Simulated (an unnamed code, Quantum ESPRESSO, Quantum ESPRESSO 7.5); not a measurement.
# honeycomb ZnO, 1 layer in a field-effect set-up

Aim: where the induced charge goes and how the bands change when honeycomb ZnO, 1 layer is doped by a gate.

Method: plane-wave DFT, PBE, GBRV ultrasoft pseudopotentials (geometry by the unnamed code with PAW datasets; geometry under PBE), in Quantum ESPRESSO 7.5.

**1. Set-up**

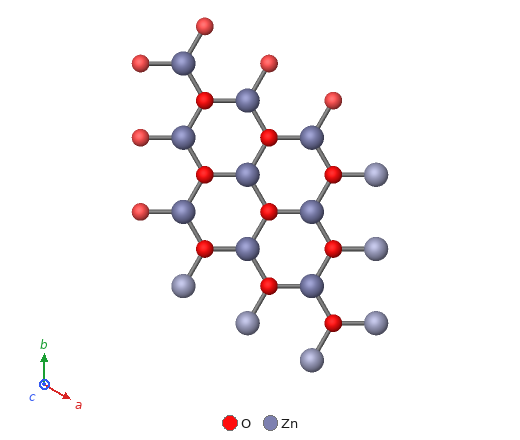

The cell as given, from above (oxygen red, zinc blue). 3×3×1 cells are drawn. Some periodic images of atoms are drawn too.

The cell holds 2 atoms: 1 O and 1 Zn. Cell: a = 3.290 Å, b = 3.290 Å, c = 22.000 Å, α = 90.0°, β = 90.0°, γ = 120.0°. It derives from ZnO. Vacuum lies along c.

This sheet is a model structure: its symmetry is held, and its stability is not tested here.

**2. Geometry from the unnamed code**

The geometry comes first, from a plane-wave PAW code, so that the later runs on this slab share one structure.

Input file input.yaml:

```yaml
crystal:
  lattice:
    - [3.29, 0.0, 0.0]
    - [-1.645, 2.8492235785, 0.0]
    - [0.0, 0.0, 22.0]
  atoms:
    - { symbol: O, position: [0.6666666667, 0.3333333333, 0.5] }
    - { symbol: Zn, position: [0.3333333333, 0.6666666667, 0.5] }
kpoints:
  mp_grid: { grid: [12, 12, 1] }
hamiltonian:
  xc: pbe
scf:
  occupations: { method: fermi_dirac, width: 0.05 }
  convergence: { dr2_threshold: 1.0e-08 }
efield:
  axis: 3
  dipole_correction: true
  ramp_position: 0.97
  ramp_width: 0.04
relax:
  f_tol: 0.01
  cell: { fix: [c, alpha, beta] }
output:
  write_potential: true
  write_density: true
  volumetric_format: npy
```

Command:

```bash
> dft run input.yaml --threads 4 --pin off --max-ram 8192MiB --backend cpu --events-out ev --progress --plain --runs-dir out
```

Numbers of over 12 decimals in the logs are rounded to 6 here.

The program printed:

```text
Warning: relax.cell: scf.convergence.dr2_threshold = 1e-8 eV is looser than the 2e-10 eV advised for a relaxation that steers and ends on the stress (1e-10 eV for each atom of the cell: 2). What an SCF threshold leaves in a stress goes as its square root, and in the free energy as the threshold itself, and one threshold admits the most on a small cell: [figures from the program's tests cut] Set scf.convergence.dr2_threshold to 2e-10 eV or tighter. The threshold is an SCF's pass mark: one that does not reach it within its budget of iterations ends unconverged, or closes short of it on a stop that the run arms, and scf.convergence.dr2_threshold's page says what that costs each kind of run
Engine: dft, aarch64-unknown-linux-gnu
Pseudopotentials: kind: paw
Pseudopotential: O, paw, valence charge 6, recommended cutoff 420 eV (normal), O.paw
Pseudopotential: Zn, paw, valence charge 12, recommended cutoff 420 eV (normal), Zn.paw
Functional definition: PBE
  parameter kappa = 0.804
  parameter beta = 0.066725
  exchange = pbe_x(kappa = kappa, mu = beta*pi^2/3)
  correlation = pbe_c(beta = beta)
Crystal: 2 atoms, lattice volume = 206.227 Å³
Basis set: ecut = 420 eV, 4093 PW (Γ), exchange–correlation on 48×48×300 points (8 copies of the dense FFT grid, shifted against one another)
Bands: 13, of which v1, the nominal top of the filled ones, is band 9 counted from 1 (8 counted from 0)
Symmetry: 6 space group operations
k-points: 19 of 144 (time reversal used)
Non-local potential: O, projectors of the file, l = 0: 2, l = 1: 2, l = 2: 1
Non-local potential: Zn, projectors of the file, l = 0: 2, l = 1: 2, l = 2: 3, l = 3: 1
PAW form: soft (Blöchl's): semilocal exchange-correlation on the pseudo side does not see the compensation charge
PAW one-centre angular grid: O, 110 points (default); XC on 64 Gauss nodes
PAW one-centre angular grid: Zn, 590 points (default); XC on 64 Gauss nodes
Initial density: superposition of atomic densities (neutral atoms: chi_scale 0, normalization atom), corrected by the library's trained network
Initial wavefunctions: pseudopotential atomic-orbital guess
Functional: x = pbe(κ = 0.804, μ = 0.219515), c = pbe(β = 0.066725)
SCF iter   1: F=—  HF=-3886.401214 eV  |F-HF|=—  |Δ(HF+E_count)|=         —  Δρ=1.74e-3  dr2=2.95e-3  ethr=1.77e-3  p=0.000 e·Å  D=1.23e-7 V/Å  ΔV_dip=-0.00 eV  dr2_dipole=4.91e-11  V_vac-E_F(+/−)=4.50/4.50 eV  ⟨swp⟩=6.2  Hψ=1596  notcnv=0
efield: sawtooth ramp at fractional position 0.9700 (set: `efield.ramp_position`, or a place that a band, a saddle search or an elastic batch's reference lends), width 0.0400; the density the first Hamiltonian is built on has a dipole p = 0.000 e·Å; the dipole correction subtracts the counter field D = 1.23e-7 V/Å, which shifts the + side's vacuum level by -0.00 eV against the − side's; the planar-averaged density in the ramp window peaks in size at 4.6e-6 e/Å³
preconditioner: auto → none  [insulator: Δε(μ)=1.660 eV  Ē_g=11.746 eV  σ=0.050 eV  W_gap=1.00  n_scr=12 (ndim 8)  ℏωp=11.0 eV  f_vac=0.823  D(μ)=0.00/eV (n_scr^D=0)  ε∞_Penn≈1.9]
SCF iter   2: F=—  HF=-3886.402174 eV  |F-HF|=—  |Δ(HF+E_count)|=   9.60e-4  Δρ=5.68e-4  dr2=4.32e-4  ethr=1.64e-5  p=0.000 e·Å  D=4.76e-6 V/Å  ΔV_dip=-0.00 eV  dr2_dipole=1.13e-10  V_vac-E_F(+/−)=4.43/4.43 eV  ⟨swp⟩=2.1  Hψ=617  notcnv=0
SCF iter   3: F=—  HF=-3886.402352 eV  |F-HF|=—  |Δ(HF+E_count)|=   1.78e-4  Δρ=4.08e-4  dr2=2.02e-4  ethr=2.40e-6  p=-0.000 e·Å  D=-7.52e-7 V/Å  ΔV_dip=0.00 eV  dr2_dipole=4.98e-12  V_vac-E_F(+/−)=4.41/4.41 eV  ⟨swp⟩=2.0  Hψ=466  notcnv=0
SCF iter   4: F=—  HF=-3886.402590 eV  |F-HF|=—  |Δ(HF+E_count)|=   2.38e-4  Δρ=2.48e-4  dr2=6.72e-5  ethr=1.12e-6  p=-0.000 e·Å  D=-2.27e-7 V/Å  ΔV_dip=0.00 eV  dr2_dipole=2.67e-12  V_vac-E_F(+/−)=4.40/4.40 eV  ⟨swp⟩=2.3  Hψ=423  notcnv=0
SCF iter   5: F=—  HF=-3886.402682 eV  |F-HF|=—  |Δ(HF+E_count)|=   9.15e-5  Δρ=6.30e-5  dr2=5.63e-6  ethr=3.73e-7  p=-0.000 e·Å  D=-1.45e-9 V/Å  ΔV_dip=0.00 eV  dr2_dipole=1.34e-12  V_vac-E_F(+/−)=4.39/4.39 eV  ⟨swp⟩=2.9  Hψ=461  notcnv=0
SCF iter   6: F=—  HF=-3886.402681 eV  |F-HF|=—  |Δ(HF+E_count)|=   1.19e-6  Δρ=8.37e-6  dr2=1.07e-7  ethr=3.13e-8  p=0.000 e·Å  D=1.11e-6 V/Å  ΔV_dip=-0.00 eV  dr2_dipole=2.40e-12  V_vac-E_F(+/−)=4.38/4.38 eV  ⟨swp⟩=2.3  Hψ=479  notcnv=0
SCF iter   7: F=-3886.402681 eV  HF=-3886.402681 eV  |F-HF|=1.02e-8  |Δ(HF+E_count)|=   8.58e-7  Δρ=2.17e-6  dr2=7.93e-9  ethr=5.56e-11  p=-0.000 e·Å  D=-6.76e-7 V/Å  ΔV_dip=0.00 eV  dr2_dipole=6.46e-12  V_vac-E_F(+/−)=4.38/4.38 eV  ⟨swp⟩=6.2  Hψ=1575  notcnv=0
SCF 1 converged in 7 iterations: F = -3886.402681 eV  dr2 = 7.93e-9
  greatest PAW one-centre occupation: 0.988 electrons in one spin orbital (limit 2), on the Zn atom at site 1 (counted from 0), in its partial waves of l = 2
relax step   1: F+E_penalty+E_count = -3886.40268148 eV  Δ(F+E_penalty+E_count) = +0.000e0 eV  max|allowed force component| = 6.676e-6 eV/Å  Δτ_max = 0.0000 Å  P = -0.164 GPa  Ω = 206.227 Å³  fix = [c, alpha, beta]  reactions: c +0.000 GPa  (7 SCF iters, accepted)
Crystal: 2 atoms, lattice volume = 205.571 Å³
Basis set: ecut = 420 eV, 4069 PW (Γ), exchange–correlation on 48×48×300 points (8 copies of the dense FFT grid, shifted against one another)
Initial density: handed on by an earlier stage of this run
Initial wavefunctions: those handed on with the density
iter 1 solved again at ethr=7.29e-7 eV; its pass at ethr=3.10e-3 eV (dr2=1.31e-4 eV) is discarded
SCF iter   1: F=—  HF=-3886.403799 eV  |F-HF|=—  |Δ(HF+E_count)|=         —  Δρ=2.45e-4  dr2=1.27e-4  ethr=7.29e-7  p=-0.000 e·Å  D=-6.76e-7 V/Å  ΔV_dip=0.00 eV  dr2_dipole=1.26e-11  V_vac-E_F(+/−)=4.38/4.38 eV  ⟨swp⟩=2.4  Hψ=1508  notcnv=0
efield: sawtooth ramp at fractional position 0.9700 (set: `efield.ramp_position`, or a place that a band, a saddle search or an elastic batch's reference lends), width 0.0400; the density the first Hamiltonian is built on has a dipole p = -0.000 e·Å; the dipole correction subtracts the counter field D = -6.76e-7 V/Å, which shifts the + side's vacuum level by +0.00 eV against the − side's; the planar-averaged density in the ramp window peaks in size at 2.6e-6 e/Å³
preconditioner: auto → none  [insulator: Δε(μ)=1.663 eV  Ē_g=11.901 eV  σ=0.050 eV  W_gap=1.00  n_scr=12 (ndim 8)  ℏωp=11.0 eV  f_vac=0.818  D(μ)=0.00/eV (n_scr^D=0)  ε∞_Penn≈1.9]
[...]
Crystal: 2 atoms, lattice volume = 204.681 Å³
iter 1 solved again at ethr=1.36e-6 eV; its pass at ethr=3.10e-3 eV (dr2=2.45e-4 eV) is discarded
SCF iter   1: F=—  HF=-3886.404618 eV  |F-HF|=—  |Δ(HF+E_count)|=         —  Δρ=3.37e-4  dr2=2.38e-4  ethr=1.36e-6  p=0.000 e·Å  D=9.46e-7 V/Å  ΔV_dip=-0.00 eV  dr2_dipole=4.74e-12  V_vac-E_F(+/−)=4.36/4.36 eV  ⟨swp⟩=2.3  Hψ=1616  notcnv=0
efield: sawtooth ramp at fractional position 0.9700 (set: `efield.ramp_position`, or a place that a band, a saddle search or an elastic batch's reference lends), width 0.0400; the density the first Hamiltonian is built on has a dipole p = 0.000 e·Å; the dipole correction subtracts the counter field D = 9.46e-7 V/Å, which shifts the + side's vacuum level by -0.00 eV against the − side's; the planar-averaged density in the ramp window peaks in size at 2.6e-6 e/Å³
preconditioner: auto → none  [insulator: Δε(μ)=1.667 eV  Ē_g=11.924 eV  σ=0.050 eV  W_gap=1.00  n_scr=12 (ndim 8)  ℏωp=11.0 eV  f_vac=0.818  D(μ)=0.00/eV (n_scr^D=0)  ε∞_Penn≈1.9]
SCF iter   2: F=—  HF=-3886.404599 eV  |F-HF|=—  |Δ(HF+E_count)|=   1.90e-5  Δρ=3.10e-4  dr2=1.54e-4  ethr=1.32e-6  p=-0.000 e·Å  D=-5.01e-7 V/Å  ΔV_dip=0.00 eV  dr2_dipole=8.79e-13  V_vac-E_F(+/−)=4.33/4.33 eV  ⟨swp⟩=2.0  Hψ=418  notcnv=0
SCF iter   3: F=—  HF=-3886.404562 eV  |F-HF|=—  |Δ(HF+E_count)|=   3.72e-5  Δρ=4.80e-5  dr2=2.22e-6  ethr=8.58e-7  p=-0.000 e·Å  D=-8.96e-8 V/Å  ΔV_dip=0.00 eV  dr2_dipole=2.82e-16  V_vac-E_F(+/−)=4.34/4.34 eV  ⟨swp⟩=2.3  Hψ=377  notcnv=0
SCF iter   4: F=—  HF=-3886.404577 eV  |F-HF|=—  |Δ(HF+E_count)|=   1.44e-5  Δρ=2.12e-5  dr2=5.54e-7  ethr=1.23e-8  p=0.000 e·Å  D=3.37e-8 V/Å  ΔV_dip=-0.00 eV  dr2_dipole=1.63e-13  V_vac-E_F(+/−)=4.34/4.34 eV  ⟨swp⟩=2.0  Hψ=407  notcnv=0
SCF iter   5: F=-3886.404576 eV  HF=-3886.404576 eV  |F-HF|=3.68e-9  |Δ(HF+E_count)|=   3.53e-7  Δρ=2.52e-6  dr2=8.20e-9  ethr=5.56e-11  p=-0.000 e·Å  D=-1.48e-7 V/Å  ΔV_dip=0.00 eV  dr2_dipole=2.46e-17  V_vac-E_F(+/−)=4.34/4.34 eV  ⟨swp⟩=6.9  Hψ=1653  notcnv=0
SCF 3 converged in 5 iterations: F = -3886.404576 eV  dr2 = 8.20e-9
relax step   3: F+E_penalty+E_count = -3886.40457632 eV  Δ(F+E_penalty+E_count) = -7.985e-4 eV  max|allowed force component| = 5.587e-6 eV/Å  Δτ_max = 0.0000 Å  P = +0.003 GPa  Ω = 204.681 Å³  energy of the carried Pulay correction = +7.110e-4 eV  fix = [c, alpha, beta]  reactions: c +0.003 GPa  (5 SCF iters, accepted)
Initial wavefunctions: pseudopotential atomic-orbital guess (no wavefunctions were taken with the density)
iter 1 solved again at ethr=2.70e-7 eV; its pass at ethr=3.10e-3 eV (dr2=4.86e-5 eV) is discarded
SCF iter   1: F=—  HF=-3886.403859 eV  |F-HF|=—  |Δ(HF+E_count)|=         —  Δρ=2.22e-5  dr2=1.80e-7  ethr=2.70e-7  p=-0.000 e·Å  D=-1.48e-7 V/Å  ΔV_dip=0.00 eV  dr2_dipole=1.97e-15  V_vac-E_F(+/−)=4.34/4.34 eV  ⟨swp⟩=3.2  Hψ=2265  notcnv=0
efield: sawtooth ramp at fractional position 0.9700 (set: `efield.ramp_position`, or a place that a band, a saddle search or an elastic batch's reference lends), width 0.0400; the density the first Hamiltonian is built on has a dipole p = -0.000 e·Å; the dipole correction subtracts the counter field D = -1.48e-7 V/Å, which shifts the + side's vacuum level by +0.00 eV against the − side's; the planar-averaged density in the ramp window peaks in size at 2.6e-6 e/Å³
preconditioner: auto → none  [insulator: Δε(μ)=1.656 eV  Ē_g=11.911 eV  σ=0.050 eV  W_gap=1.00  n_scr=12 (ndim 8)  ℏωp=11.0 eV  f_vac=0.819  D(μ)=0.00/eV (n_scr^D=0)  ε∞_Penn≈1.9]
SCF iter   2: F=—  HF=-3886.403870 eV  |F-HF|=—  |Δ(HF+E_count)|=   1.17e-5  Δρ=1.30e-5  dr2=1.64e-7  ethr=9.99e-10  p=-0.000 e·Å  D=-1.18e-7 V/Å  ΔV_dip=0.00 eV  dr2_dipole=1.77e-15  V_vac-E_F(+/−)=4.34/4.34 eV  ⟨swp⟩=2.1  Hψ=420  notcnv=0
SCF iter   3: F=—  HF=-3886.403870 eV  |F-HF|=—  |Δ(HF+E_count)|=   5.91e-8  Δρ=8.49e-6  dr2=9.21e-8  ethr=9.13e-10  p=-0.000 e·Å  D=-1.50e-7 V/Å  ΔV_dip=0.00 eV  dr2_dipole=1.85e-15  V_vac-E_F(+/−)=4.34/4.34 eV  ⟨swp⟩=2.0  Hψ=418  notcnv=0
SCF iter   4: F=-3886.403870 eV  HF=-3886.403870 eV  |F-HF|=4.82e-10  |Δ(HF+E_count)|=   1.19e-8  Δρ=7.47e-7  dr2=3.47e-10  ethr=5.56e-11  p=-0.000 e·Å  D=-1.35e-7 V/Å  ΔV_dip=0.00 eV  dr2_dipole=1.19e-15  V_vac-E_F(+/−)=4.34/4.34 eV  ⟨swp⟩=6.8  Hψ=1684  notcnv=0
SCF 4 converged in 4 iterations: F = -3886.403870 eV  dr2 = 3.47e-10
relax step   4: F+E_penalty+E_count = -3886.40387036 eV  Δ(F+E_penalty+E_count) = +7.060e-4 eV  max|allowed force component| = 5.670e-6 eV/Å  Δτ_max = 0.0000 Å  P = -0.003 GPa  Ω = 204.681 Å³  fix = [c, alpha, beta]  reactions: c +0.000 GPa  stress off target by 4.02e-3 GPa on what of the cell is left free  SCF on the basis re-selected at this cell (its energy is not comparable with the rows above)  (4 SCF iters)
basis re-selected at this cell: Δ(F+E_penalty+E_count) = +7.060e-4 eV, ΔP = -0.005 GPa vs the last step (what re-selecting the basis moved, of the pressure what is left beyond the Pulay correction that the steps carried, after the strain that the cell walked since its last selection, with what the two solves' SCF thresholds leave and, on support functions, any second-order correction that the steps lacked; it is no m [...]
SCF converged after 4 iterations
Free energy (F): -3886.403870 eV
Harris-Foulkes:  -3886.403870 eV  (|F-HF|=4.82e-10)
Internal energy: -3886.403870 eV  (E = F + TS)
E sigma→0 (E₀):  -3886.403870 eV
Fermi energy:    -2.899582 eV
Dipole field:    D = -0.000000 V/Å  (p = -0.000000 e·Å, saw-weighted, corrected)
Work function:   Φ+ = 4.3372 eV   Φ− = 4.3372 eV
Levels:          The Fermi level and band energies are counted from a zero that moves with the ramp; work functions are not
--- Per-component energies (eV) ---
  E_band       = -165.525931
  E_kinetic    = 304.161955
  E_local      = -12007.692502  (includes V_loc(G=0)·N_el)
  E_nonlocal   = 665.902586
  E_hartree    = 5726.327505
  E_xc         = -209.286702
  E_vxc        = -143.846106  (∫ρ·V_xc dr)
  E_paw        = -1988.488697  (= ΣΔE_a)
  E_vpaw       = -436.708263  (= ΣTr[D̂ρ^β])
  E_aug_tail   = 0.002113  (compensation charges beyond the density's cutoff)
  E_efield     = 0.000000  (sawtooth field / dipole correction)
  E_vefield    = 0.000000  (∫n·V_field dr)
  E_ewald      = 3622.669873
  E_smearing   = -0.000000  (= −TS)
  E_closure    = -0.000000  (closes the sum)
  Σ components = -3886.403870   (vs F -3886.403870, Δ=0.00e0)
--- Forces (eV/Å), atoms counted from 1 ---
  atom   1  O      0.00000000     0.00000000    -0.00000575
  atom   2  Zn     0.00000000    -0.00000000     0.00000559
  max |Σ_I F_I| component: 1.57e-7 eV/Å
--- Stress (GPa, compression-positive) ---
       -0.004019       0.000000       0.000000
        0.000000      -0.004019      -0.000000
        0.000000      -0.000000       0.000203
  P = ⅓ Tr σ = -0.0026 GPa (-0.026 kbar)
--- Band table (eV; the first three rows and the last of 19) ---
  k-point 0: bands = [... 5 lower, -8.5185, -6.2949, -3.7512, -3.7512, -2.0949, 0.6972, 1.3396, 1.8394]
  k-point 1: bands = [... 5 lower, -8.5212, -6.1778, -4.1511, -3.8704, -1.6994, 0.7840, 1.4766, 1.9792]
  k-point 2: bands = [... 5 lower, -8.5203, -5.8721, -4.9260, -4.1956, -0.9287, 1.0321, 1.8821, 2.3936]
  k-point 18: bands = [... 5 lower, -7.8718, -7.4946, -7.4139, -4.4904, 3.0622, 3.5264, 5.1921, 5.8531]
--- Relaxed structure (3 steps of the walk, 3 accepted, 1 SCFs on fresh bases) ---
  F+E_penalty+E_count = -3886.40387036 eV   max|allowed force component| = 5.670e-6 eV/Å   (the final SCF, on the basis selected at the relaxed cell)
  cell:  # Å, volume = 204.6814 Å³
    - [3.277650, 0.0, 0]
    - [-1.638825, 2.838528, 0]
    - [0, 0, 22.0]
  atoms:
    - { symbol: O, position: [0.666667, 0.333333, 0.500000] }
    - { symbol: Zn, position: [0.333333, 0.666667, 0.500000] }
```

Elapsed: 4.7 s, on 4 threads of Arm Neoverse V1, shared host; peak memory 0.45 GiB; 17 s of CPU time.

The steps of the relaxation:

```tsv
step	energy less that of the first step (eV)	largest force component (eV/Å)	pressure (GPa)	volume (Å³)
1	0.0000	0.0000	-0.16	206.23
2	-0.0011	0.0000	-0.09	205.57
3	-0.0019	0.0000	0.00	204.68
4*	-0.0012	0.0000	0.00	204.68
```

Relaxation steps marked * repeat the geometry before them on a plane-wave basis chosen anew for their cell, so energy and pressure can jump there.

Forces are held to the 6 operations that the run works with; a distortion that breaks them can't arise in this run.

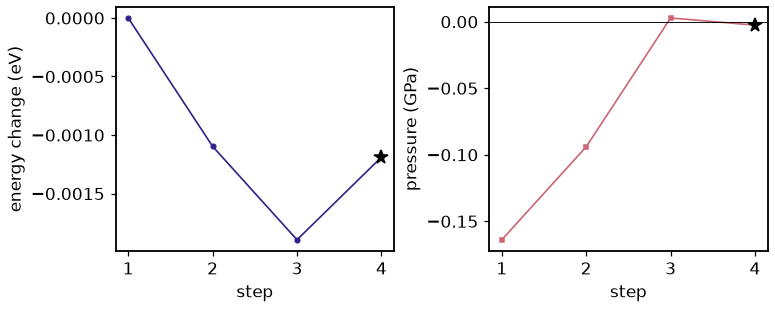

Energy and pressure along the relaxation. Stars mark steps on a basis chosen anew.

```tsv
cell as run	before	after	change
a (Å)	3.290	3.278	-0.4 %
b (Å)	3.290	3.278	-0.4 %
```

Final coordinates:

```
O Zn
1.0
     3.27765    0.00000    0.00000
    -1.63882    2.83853    0.00000
     0.00000    0.00000   22.00000
O Zn
1 1
Direct
  0.66667 0.33333 0.50000
  0.33333 0.66667 0.50000
```

Read from the output:

```
free energy                                                      : -3886.4039 eV
Fermi energy                                                     : -2.900 eV
gap by band count                                                : 1.656 eV
symmetry operations                                              : 6
dipole along the normal                                          : -1.01e-7 e·Å
vacuum level at the upper face over a Fermi level inside the gap : 4.337 eV
vacuum level at the lower face over a Fermi level inside the gap : 4.337 eV
```

(Continued in part 2 of 7.)

[Logs are printed without paths, hosts, clocks, repeated set-up lines and the standing remarks that a program may print on its own settings, such as how far it seeks lower states.]

[Hosts, paths, dates, database ids (printed as entryN), source tags and the programs' standing remarks are cut or masked in the printed files.]

[Maps of the electrostatic potential energy from the unnamed code leave out the sawtooth potential of an applied field or a dipole correction, so their vacuum need not be flat; planar profiles and work functions include it.]
